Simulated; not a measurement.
**Residual resistivity of an alloy: Au(111) with 4 layers of random Au-Li, 2x2**

Wanted: resistance against the alloy's length, first Au(111) with 4 layers of random Au-Li, 2x2.

Program: an electronic-structure code. Level of theory: plane-wave DFT, PBE, PAW files; ballistic transport by layer matching (Landauer), zero bias; PAW set soft_1. Results are calculated unless marked as measured.

## Step 1: Set-up

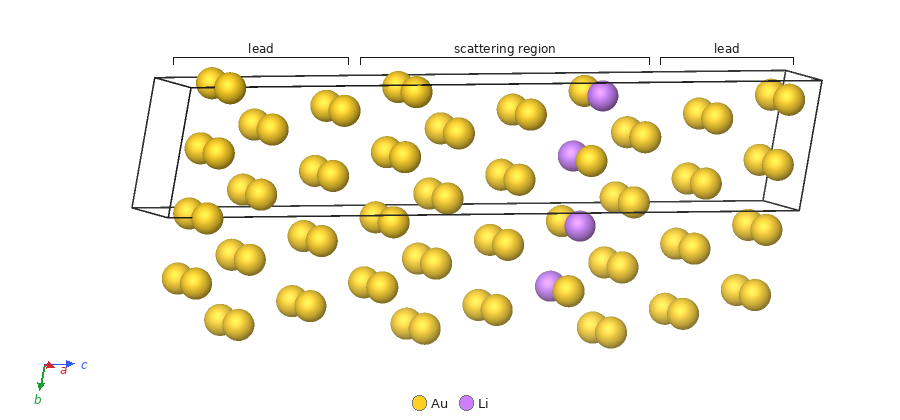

The cell as given, from the side, with the c axis across the page (gold yellow, lithium purple). 1×2×1 cells are drawn.

The cell holds 40 atoms: 38 Au and 2 Li. Its edges and angles: a = 5.768 Å, b = 5.768 Å, c = 23.605 Å, α = 93.5°, β = 86.5°, γ = 120.0°. It derives from Au. Regions: lead, 24 atoms (24 Au); scattering region, 16 atoms (14 Au and 2 Li). The structure is stacked along c, and the current runs across the ab planes.

## Step 2: With 4 alloy layers

In 4 layers a share of 0.125 of the sites is given to Li at random. The layers about the cell's end stay perfect and serve as the lead. Energies from -0.05 to 0.05 eV in steps of 0.05 eV are too few for the program's thermal sum, so it prints no conductance; for a metal the transmission near the Fermi level serves, at a fraction of the cost.

input.yaml

```yaml
crystal:
  lattice:
    - [5.7675164607, 0.0, 0.0]
    - [-2.8837582304, 4.9948157718, 0.0]
    - [1.4418791152, -0.8324692953, 23.5457873532]
  atoms:
    - { symbol: Au, position: [0.9916666667, 0.0083333333, 0.05] }
    - { symbol: Au, position: [0.9916666667, 0.5083333333, 0.05] }
    - { symbol: Au, position: [0.4916666667, 0.0083333333, 0.05] }
    - { symbol: Au, position: [0.4916666667, 0.5083333333, 0.05] }
    - { symbol: Au, position: [0.1416666667, 0.3583333333, 0.15] }
    - { symbol: Au, position: [0.1416666667, 0.8583333333, 0.15] }
    - { symbol: Au, position: [0.6416666667, 0.3583333333, 0.15] }
    - { symbol: Au, position: [0.6416666667, 0.8583333333, 0.15] }
    - { symbol: Au, position: [0.2916666667, 0.2083333333, 0.25] }
    - { symbol: Au, position: [0.2916666667, 0.7083333333, 0.25] }
    - { symbol: Au, position: [0.7916666667, 0.2083333333, 0.25] }
    - { symbol: Au, position: [0.7916666667, 0.7083333333, 0.25] }
    - { symbol: Au, position: [0.9416666667, 0.0583333333, 0.35] }
    - { symbol: Au, position: [0.9416666667, 0.5583333333, 0.35] }
    - { symbol: Au, position: [0.4416666667, 0.0583333333, 0.35] }
    - { symbol: Au, position: [0.4416666667, 0.5583333333, 0.35] }
    - { symbol: Au, position: [0.0916666667, 0.4083333333, 0.45] }
    - { symbol: Au, position: [0.0916666667, 0.9083333333, 0.45] }
    - { symbol: Au, position: [0.5916666667, 0.4083333333, 0.45] }
    - { symbol: Au, position: [0.5916666667, 0.9083333333, 0.45] }
    - { symbol: Au, position: [0.2416666667, 0.2583333333, 0.55] }
    - { symbol: Au, position: [0.2416666667, 0.7583333333, 0.55] }
    - { symbol: Au, position: [0.7416666667, 0.2583333333, 0.55] }
    - { symbol: Au, position: [0.7416666667, 0.7583333333, 0.55] }
    - { symbol: Li, position: [0.8916666667, 0.1083333333, 0.65] }
    - { symbol: Au, position: [0.8916666667, 0.6083333333, 0.65] }
    - { symbol: Au, position: [0.3916666667, 0.1083333333, 0.65] }
    - { symbol: Li, position: [0.3916666667, 0.6083333333, 0.65] }
    - { symbol: Au, position: [0.0416666667, 0.4583333333, 0.75] }
    - { symbol: Au, position: [0.0416666667, 0.9583333333, 0.75] }
    - { symbol: Au, position: [0.5416666667, 0.4583333333, 0.75] }
    - { symbol: Au, position: [0.5416666667, 0.9583333333, 0.75] }
    - { symbol: Au, position: [0.1916666667, 0.3083333333, 0.85] }
    - { symbol: Au, position: [0.1916666667, 0.8083333333, 0.85] }
    - { symbol: Au, position: [0.6916666667, 0.3083333333, 0.85] }
    - { symbol: Au, position: [0.6916666667, 0.8083333333, 0.85] }
    - { symbol: Au, position: [0.8416666667, 0.1583333333, 0.95] }
    - { symbol: Au, position: [0.8416666667, 0.6583333333, 0.95] }
    - { symbol: Au, position: [0.3416666667, 0.1583333333, 0.95] }
    - { symbol: Au, position: [0.3416666667, 0.6583333333, 0.95] }
kpoints:
  mp_grid: { grid: [5, 5, 1] }
hamiltonian:
  xc: pbe
  pseudopotentials: { kind: paw, paw: { folder: soft_1 } }
scf:
  occupations: { method: fermi_dirac, width: 0.1 }
output:
  transmission:
    leads: [[0, 4]]
    kmesh: [10, 10]
    e_range: [-0.05, 0.05]
    de: 0.05
  write_potential: true
  write_density: true
  volumetric_format: npy
```

Run with:

```sh
$ dft run input.yaml --threads 4 --pin off --max-ram 15360MiB --backend cpu --events-out ev --progress --plain --runs-dir out
```

Numbers of over 12 decimals in the logs are rounded to 6 here.

Log:

```text
Engine: dft, aarch64-unknown-linux-gnu
Pseudopotentials: kind: paw
Pseudopotential: Au, paw, valence charge 19, recommended cutoff 420 eV (normal), soft_1/Au.paw
Pseudopotential: Li, paw, valence charge 3, recommended cutoff 420 eV (normal), soft_1/Li.paw
Functional definition: PBE
  parameter kappa = 0.804
  parameter beta = 0.066725
  exchange = pbe_x(kappa = kappa, mu = beta*pi^2/3)
  correlation = pbe_c(beta = beta)
Crystal: 40 atoms, lattice volume = 678.300 Å³
Basis set: ecut = 420 eV, 13321 PW (Γ)
Bands: 437, of which v1, the nominal top of the filled ones, is band 364 counted from 1 (363 counted from 0)
Symmetry: 8 space group operations
Space group: P2/m (ITA 10), of the structure as read, at distance tolerance 8.8e-5 Å
k-points: 9 of 25
Non-local potential: Au, projectors of the file, l = 0: 3, l = 1: 2, l = 2: 2, l = 3: 1
Non-local potential: Li, projectors of the file, l = 0: 3, l = 1: 2, l = 2: 1
PAW form: soft (Blöchl's): semilocal exchange-correlation on the pseudo side does not see the compensation charge
PAW one-centre angular grid: Au, 590 points (default); XC on 64 Gauss nodes
PAW one-centre angular grid: Li, 110 points (default); XC on 96 Gauss nodes
Initial density: superposition of atomic densities (chi_scale 0.1, normalization cell, long waves of neutral atoms (reshape's long-wave potential 2.36 eV rms, cloud 2.64 Å wide))
Initial wavefunctions: pseudopotential atomic-orbital guess
Functional: x = pbe(κ = 0.804, μ = 0.219515), c = pbe(β = 0.066725)
SCF iter   1: F=—  HF=-500170.439748 eV  |F-HF|=—  |Δ(HF+E_count)|=         —  Δρ=7.11e-2  dr2=8.75e1  ethr=3.10e-3  ⟨swp⟩=4.4  Hψ=11755  notcnv=0  defer=152
preconditioner: auto → Kerker (q_TF=auto, 2.761 Å⁻¹)  [metal: Δε(μ)=0.007 eV  Ē_g=9.737 eV  σ=0.100 eV  W_gap=0.02  n_scr=254 (ndim 8)  ℏωp=29.2 eV  f_vac=0.002  D(μ)=17.74/eV (n_scr^D=94)]
SCF iter   2: F=—  HF=-500160.290733 eV  |F-HF|=—  |Δ(HF+E_count)|=    1.01e1  Δρ=3.27e-2  dr2=3.32e1  ethr=3.10e-3  ⟨swp⟩=2.3  Hψ=6090  notcnv=0  defer=439
SCF iter   3: F=—  HF=-500157.183669 eV  |F-HF|=—  |Δ(HF+E_count)|=    3.11e0  Δρ=8.08e-3  dr2=6.56e0  ethr=3.10e-3  ⟨swp⟩=2.2  Hψ=5178  notcnv=0  defer=439
SCF iter   4: F=—  HF=-500156.899442 eV  |F-HF|=—  |Δ(HF+E_count)|=   2.84e-1  Δρ=3.27e-3  dr2=1.03e0  ethr=9.02e-4  ⟨swp⟩=1.2  Hψ=4529  notcnv=0  defer=444
SCF iter   5: F=—  HF=-500156.851267 eV  |F-HF|=—  |Δ(HF+E_count)|=   4.82e-2  Δρ=1.78e-3  dr2=5.53e-2  ethr=1.42e-4  ⟨swp⟩=1.2  Hψ=3478  notcnv=0  defer=444
SCF iter   6: F=—  HF=-500156.848770 eV  |F-HF|=—  |Δ(HF+E_count)|=   2.50e-3  Δρ=6.57e-4  dr2=1.64e-2  ethr=7.60e-6  ⟨swp⟩=2.2  Hψ=5070  notcnv=0  defer=444
SCF iter   7: F=—  HF=-500156.848971 eV  |F-HF|=—  |Δ(HF+E_count)|=   2.02e-4  Δρ=2.08e-4  dr2=6.48e-4  ethr=2.25e-6  ⟨swp⟩=1.6  Hψ=3785  notcnv=0  defer=444
SCF iter   8: F=—  HF=-500156.848740 eV  |F-HF|=—  |Δ(HF+E_count)|=   2.32e-4  Δρ=6.04e-5  dr2=1.28e-4  ethr=8.90e-8  ⟨swp⟩=2.4  Hψ=5214  notcnv=0  defer=444
SCF iter   9: F=—  HF=-500156.848714 eV  |F-HF|=—  |Δ(HF+E_count)|=   2.64e-5  Δρ=2.68e-5  dr2=1.49e-5  ethr=1.76e-8  ⟨swp⟩=1.2  Hψ=3474  notcnv=0  defer=444
SCF iter  10: F=—  HF=-500156.848116 eV  |F-HF|=—  |Δ(HF+E_count)|=   5.97e-4  Δρ=7.81e-6  dr2=1.79e-6  ethr=2.05e-9  ⟨swp⟩=2.1  Hψ=5038  notcnv=0  defer=450
SCF iter  11: F=—  HF=-500156.848116 eV  |F-HF|=—  |Δ(HF+E_count)|=   4.69e-8  Δρ=2.59e-6  dr2=1.87e-7  ethr=2.46e-10  ⟨swp⟩=1.3  Hψ=3479  notcnv=0  defer=450
SCF iter  12: F=-500156.848116 eV  HF=-500156.848116 eV  |F-HF|=4.66e-9  |Δ(HF+E_count)|=  4.07e-10  Δρ=9.20e-7  dr2=9.21e-9  ethr=1.37e-11  ⟨swp⟩=9.8  Hψ=15626  notcnv=0
SCF 1 converged in 12 iterations: F = -500156.848116 eV  dr2 = 9.21e-9
  greatest PAW one-centre occupation: 1.000 electrons in one spin orbital (limit 2), on the Au atom at site 26 (counted from 0), in its partial waves of l = 0
transmission: 99 of 930 steps passed
transmission: 189 of 930 steps passed
[...]
transmission: 930 of 930 steps passed
SCF converged after 12 iterations
Free energy (F): -500156.848116 eV
Harris-Foulkes:  -500156.848116 eV  (|F-HF|=4.66e-9)
Internal energy: -500156.387745 eV  (E = F + TS)
E sigma→0 (E₀):  -500156.617931 eV
Entropy (-TS):   -0.460371 eV (-11.509 meV/atom)
Fermi energy:    19.735089 eV
--- Per-component energies (eV) ---
  E_band       = -8602.692676
  E_kinetic    = 22009.090661
  E_local      = -77710.584938  (includes V_loc(G=0)·N_el)
  E_nonlocal   = 3682.124788
  E_hartree    = 34237.327306
  E_xc         = -8208.748317
  E_vxc        = -9972.171853  (∫ρ·V_xc dr)
  E_paw        = -369847.583772  (= ΣΔE_a)
  E_vpaw       = -15085.863148  (= ΣTr[D̂ρ^β])
  E_aug_tail   = 0.065353  (compensation charges beyond the density's cutoff)
  E_ewald      = -104318.078826
  E_smearing   = -0.460371  (= −TS)
  E_closure    = -0.000000  (closes the sum)
  Σ components = -500156.848116   (vs F -500156.848116, Δ=0.00e0)
--- Band table (eV; the first three rows and the last of 9) ---
  k-point 0: bands = [... 360 lower, 19.8524, 20.0609, 20.1915, 20.3093, 20.3283, 20.4440, 20.5422, 20.6184, ... 69 higher]
  k-point 1: bands = [... 360 lower, 19.3434, 19.4600, 19.5064, 19.6677, 19.7576, 19.8767, 19.9654, 20.0688, ... 69 higher]
  k-point 2: bands = [... 360 lower, 19.4682, 19.5335, 19.5726, 19.6394, 19.6591, 19.7996, 19.8897, 20.1165, ... 69 higher]
  k-point 8: bands = [... 360 lower, 19.4743, 19.5037, 19.5705, 19.6011, 19.7088, 19.9627, 20.0349, 20.0772, ... 69 higher]
--- Transmission ---
  basis      : 253 plane waves across, 30 finite elements along
  points     : 31, standing for a mesh of 10 x 10
  energies   : 3 from -0.050000 to 0.050000 eV about the Fermi level, 0.050000 eV apart; the leads are filled to 0.000000 eV, and channels, transmission and decay are at 0.000000 eV
  crystal 0  : Au4, at the sites [0, 4], period 2.3546 Å, over 21.19 Å; its Hamiltonian steps by up to 3.9 meV
    offset         : up to 0.0000 Å between an atom of the period and one for which it stands
    channels       : 3.210000e0 a spin
    conductance    : none, the energies end too early or step too widely for 300 K: set another output.transmission.e_range or a lower de, or, where they end at an eighth of basis.ecutwfc, a higher one
  junction   : crystal 0 to crystal 0, 4.01 to 25.20 Å
    transmission   : 2.677556e0 a spin
    conductance    : none, the energies end too early or step too widely for 300 K: set another output.transmission.e_range or a lower de, or, where they end at an eighth of basis.ecutwfc, a higher one
```

The job ended after 7.1 min (4 threads of Arm Neoverse V1, shared host; peak memory 5.3 GiB; 24 min of CPU time).

Reading the cycles: dr2 is the Hartree energy of the density residual (eV), the measure of convergence; HF is the Harris–Foulkes estimate of the energy, which meets the free energy F at convergence.

Numbers from this step:

```yaml
free_energy: -500156.8481 eV
energy_at_zero_smearing: -500156.6179 eV
fermi_energy: 19.74 eV
cell_area: 28.81 Å²
transmission_per_spin_nearest_the_fermi_level: 2.678
open_channels_per_spin_nearest_the_fermi_level: 3.21
step_of_the_lead_s_potential: 3.9 meV
```

Per spin. The transmission, zone mean by energy, zero at the Fermi level:

| energy (eV) | transmission, zone mean |
| --- | --- |
| -0.0500 | 2.66 |
| 0.0000 | 2.68 |
| 0.0500 | 2.69 |

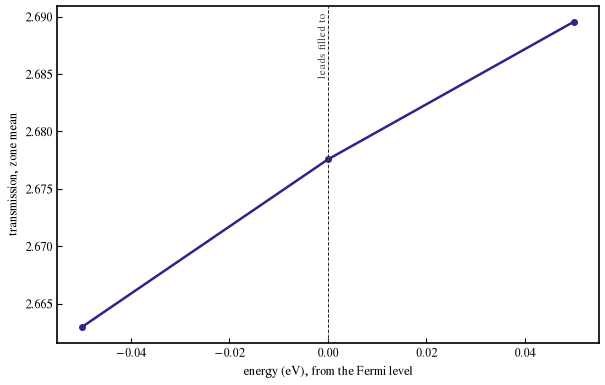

Transmission, zone mean against energy.

Per spin. The open channels, zone mean, lead stays at 3.21 for energy from -0.05 to 0.05 eV.

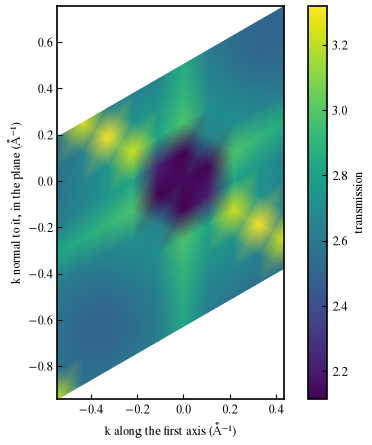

Transmission over k1 and k2. At 0.0000 eV from the Fermi level.

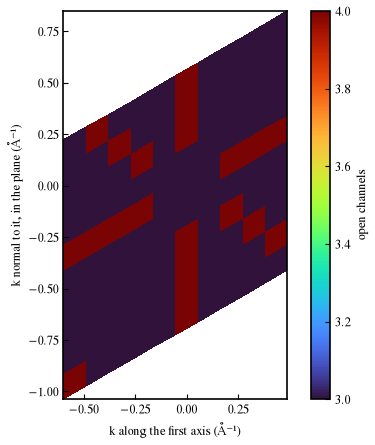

Open channels over k1 and k2. At 0.0000 eV from the Fermi level.

Over the solved energies the transmission per spin lies between 2.66 and 2.69, out of 3.21 channels of the lead on average (up to 3.21).

## Step 3: With 8 alloy layers

System of this step: Au(111) with 8 layers of random Au-Li, 2x2. The cell holds 56 atoms: 52 Au and 4 Li. Cell: a = 5.768 Å, b = 5.768 Å, c = 33.006 Å, α = 87.5°, β = 92.5°, γ = 120.0°. It derives from Au. Regions: lead, 24 atoms (24 Au); scattering region, 32 atoms (28 Au and 4 Li). The structure is stacked along c, and the current runs across the ab planes.

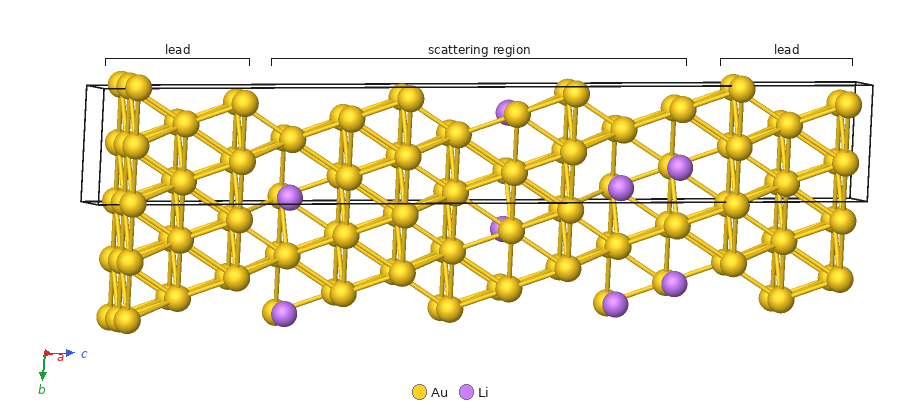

The cell of this step (gold yellow, lithium purple). 1×2×1 cells are drawn. Some periodic images of atoms are drawn too.

input.yaml

```yaml
crystal:
  lattice:
    - [5.7675164607, 0.0, 0.0]
    - [-2.8837582304, 4.9948157718, 0.0]
    - [-1.4418791152, 0.8324692953, 32.9641022945]
  atoms:
    - { symbol: Au, position: [0.005952381, 0.994047619, 0.0357142857] }
    - { symbol: Au, position: [0.005952381, 0.494047619, 0.0357142857] }
    - { symbol: Au, position: [0.505952381, 0.994047619, 0.0357142857] }
    - { symbol: Au, position: [0.505952381, 0.494047619, 0.0357142857] }
    - { symbol: Au, position: [0.1845238095, 0.3154761905, 0.1071428571] }
    - { symbol: Au, position: [0.1845238095, 0.8154761905, 0.1071428571] }
    - { symbol: Au, position: [0.6845238095, 0.3154761905, 0.1071428571] }
    - { symbol: Au, position: [0.6845238095, 0.8154761905, 0.1071428571] }
    - { symbol: Au, position: [0.3630952381, 0.1369047619, 0.1785714286] }
    - { symbol: Au, position: [0.3630952381, 0.6369047619, 0.1785714286] }
    - { symbol: Au, position: [0.8630952381, 0.1369047619, 0.1785714286] }
    - { symbol: Au, position: [0.8630952381, 0.6369047619, 0.1785714286] }
    - { symbol: Au, position: [0.0416666667, 0.9583333333, 0.25] }
    - { symbol: Au, position: [0.0416666667, 0.4583333333, 0.25] }
    - { symbol: Li, position: [0.5416666667, 0.9583333333, 0.25] }
    - { symbol: Au, position: [0.5416666667, 0.4583333333, 0.25] }
    - { symbol: Au, position: [0.2202380952, 0.2797619048, 0.3214285714] }
    - { symbol: Au, position: [0.2202380952, 0.7797619048, 0.3214285714] }
    - { symbol: Au, position: [0.7202380952, 0.2797619048, 0.3214285714] }
    - { symbol: Au, position: [0.7202380952, 0.7797619048, 0.3214285714] }
    - { symbol: Au, position: [0.3988095238, 0.1011904762, 0.3928571429] }
    - { symbol: Au, position: [0.3988095238, 0.6011904762, 0.3928571429] }
    - { symbol: Au, position: [0.8988095238, 0.1011904762, 0.3928571429] }
    - { symbol: Au, position: [0.8988095238, 0.6011904762, 0.3928571429] }
    - { symbol: Au, position: [0.0773809524, 0.9226190476, 0.4642857143] }
    - { symbol: Au, position: [0.0773809524, 0.4226190476, 0.4642857143] }
    - { symbol: Au, position: [0.5773809524, 0.9226190476, 0.4642857143] }
    - { symbol: Au, position: [0.5773809524, 0.4226190476, 0.4642857143] }
    - { symbol: Li, position: [0.255952381, 0.244047619, 0.5357142857] }
    - { symbol: Au, position: [0.255952381, 0.744047619, 0.5357142857] }
    - { symbol: Au, position: [0.755952381, 0.244047619, 0.5357142857] }
    - { symbol: Au, position: [0.755952381, 0.744047619, 0.5357142857] }
    - { symbol: Au, position: [0.4345238095, 0.0654761905, 0.6071428571] }
    - { symbol: Au, position: [0.4345238095, 0.5654761905, 0.6071428571] }
    - { symbol: Au, position: [0.9345238095, 0.0654761905, 0.6071428571] }
    - { symbol: Au, position: [0.9345238095, 0.5654761905, 0.6071428571] }
    - { symbol: Au, position: [0.1130952381, 0.8869047619, 0.6785714286] }
    - { symbol: Au, position: [0.1130952381, 0.3869047619, 0.6785714286] }
    - { symbol: Li, position: [0.6130952381, 0.8869047619, 0.6785714286] }
    - { symbol: Au, position: [0.6130952381, 0.3869047619, 0.6785714286] }
    - { symbol: Au, position: [0.2916666667, 0.2083333333, 0.75] }
    - { symbol: Au, position: [0.2916666667, 0.7083333333, 0.75] }
    - { symbol: Au, position: [0.7916666667, 0.2083333333, 0.75] }
    - { symbol: Li, position: [0.7916666667, 0.7083333333, 0.75] }
    - { symbol: Au, position: [0.4702380952, 0.0297619048, 0.8214285714] }
    - { symbol: Au, position: [0.4702380952, 0.5297619048, 0.8214285714] }
    - { symbol: Au, position: [0.9702380952, 0.0297619048, 0.8214285714] }
    - { symbol: Au, position: [0.9702380952, 0.5297619048, 0.8214285714] }
    - { symbol: Au, position: [0.1488095238, 0.8511904762, 0.8928571429] }
    - { symbol: Au, position: [0.1488095238, 0.3511904762, 0.8928571429] }
    - { symbol: Au, position: [0.6488095238, 0.8511904762, 0.8928571429] }
    - { symbol: Au, position: [0.6488095238, 0.3511904762, 0.8928571429] }
    - { symbol: Au, position: [0.3273809524, 0.1726190476, 0.9642857143] }
    - { symbol: Au, position: [0.3273809524, 0.6726190476, 0.9642857143] }
    - { symbol: Au, position: [0.8273809524, 0.1726190476, 0.9642857143] }
    - { symbol: Au, position: [0.8273809524, 0.6726190476, 0.9642857143] }
kpoints:
  mp_grid: { grid: [5, 5, 1] }
hamiltonian:
  xc: pbe
  pseudopotentials: { kind: paw, paw: { folder: soft_1 } }
scf:
  occupations: { method: fermi_dirac, width: 0.1 }
output:
  transmission:
    leads: [[0, 4]]
    kmesh: [10, 10]
    e_range: [-0.05, 0.05]
    de: 0.05
  write_potential: true
  write_density: true
  volumetric_format: npy
```

Log:

```text
[...]
Crystal: 56 atoms, lattice volume = 949.619 Å³
Basis set: ecut = 420 eV, 18659 PW (Γ)
Bands: 600, of which v1, the nominal top of the filled ones, is band 500 counted from 1 (499 counted from 0)
Symmetry: 2 space group operations
[...]
k-points: 9 of 25 (time reversal used)
[...]
SCF iter   1: F=—  HF=-684705.288293 eV  |F-HF|=—  |Δ(HF+E_count)|=         —  Δρ=7.17e-2  dr2=1.22e2  ethr=3.10e-3  ⟨swp⟩=4.3  Hψ=15992  notcnv=0  defer=318
[...]
SCF iter  12: F=-684686.054639 eV  HF=-684686.054639 eV  |F-HF|=5.04e-8  |Δ(HF+E_count)|=   5.12e-9  Δρ=7.63e-7  dr2=5.50e-8  ethr=1.00e-11  ⟨swp⟩=9.4  Hψ=21393  notcnv=0
SCF 1 converged in 12 iterations: F = -684686.054639 eV  dr2 = 5.50e-8
[...]
transmission: 136 of 1333 steps passed
transmission: 268 of 1333 steps passed
[...]
transmission: 1333 of 1333 steps passed
SCF converged after 12 iterations
Free energy (F): -684686.054639 eV
[...]
Internal energy: -684685.387192 eV  (E = F + TS)
E sigma→0 (E₀):  -684685.720915 eV
Entropy (-TS):   -0.667447 eV (-11.919 meV/atom)
Fermi energy:    19.296504 eV
[...]
--- Band table (eV; the first three rows and the last of 9) ---
  k-point 0: bands = [... 496 lower, 19.4441, 19.6534, 19.8109, 19.9493, 19.9637, 19.9958, 20.0199, 20.0970, ... 96 higher]
  k-point 1: bands = [... 496 lower, 19.0052, 19.0856, 19.1731, 19.2921, 19.3117, 19.3571, 19.4149, 19.4918, ... 96 higher]
  k-point 2: bands = [... 496 lower, 19.0680, 19.0983, 19.1388, 19.2227, 19.2679, 19.3380, 19.4294, 19.5425, ... 96 higher]
  k-point 8: bands = [... 496 lower, 19.0672, 19.1097, 19.1337, 19.1870, 19.1999, 19.3122, 19.3378, 19.7060, ... 96 higher]
--- Transmission ---
  basis      : 253 plane waves across, 43 finite elements along
  points     : 31, standing for a mesh of 10 x 10
[...]
channels       : 3.210000e0 a spin
[...]
junction   : crystal 0 to crystal 0, 0.70 to 31.31 Å
    transmission   : 2.645007e0 a spin
[...]
```

Run time: 14 min. Hardware: 4 threads; peak memory 9.4 GiB; 54 min of CPU time.

Numbers from this step:

- free energy: -684686.0546 eV
- energy at zero smearing: -684685.7209 eV
- Fermi energy: 19.30 eV
- transmission per spin nearest the Fermi level: 2.645
- step of the lead's potential: 6.5 meV

Per spin. Table of transmission, zone mean by energy, zero at the Fermi level:

| energy (eV) | transmission, zone mean |
| --- | --- |
| -0.0500 | 2.63 |
| 0.0000 | 2.65 |
| 0.0500 | 2.67 |

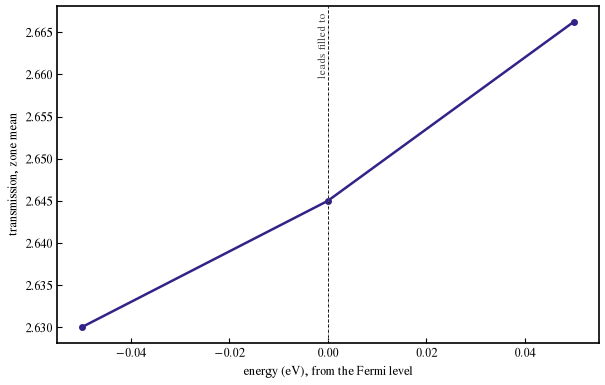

Transmission, zone mean, plotted against energy.

Over the solved energies the transmission per spin lies between 2.63 and 2.67, out of 3.21 channels of the lead on average (up to 3.21).

(Part 1 of 2 ends here.)

[Logs are printed without paths, hosts, clocks, repeated set-up lines and the standing remarks that a program may print on its own settings, such as how far it seeks lower states.]

[Hosts, paths, dates, database ids (printed as entryN), source tags and the programs' standing remarks are cut or masked in the printed files.]
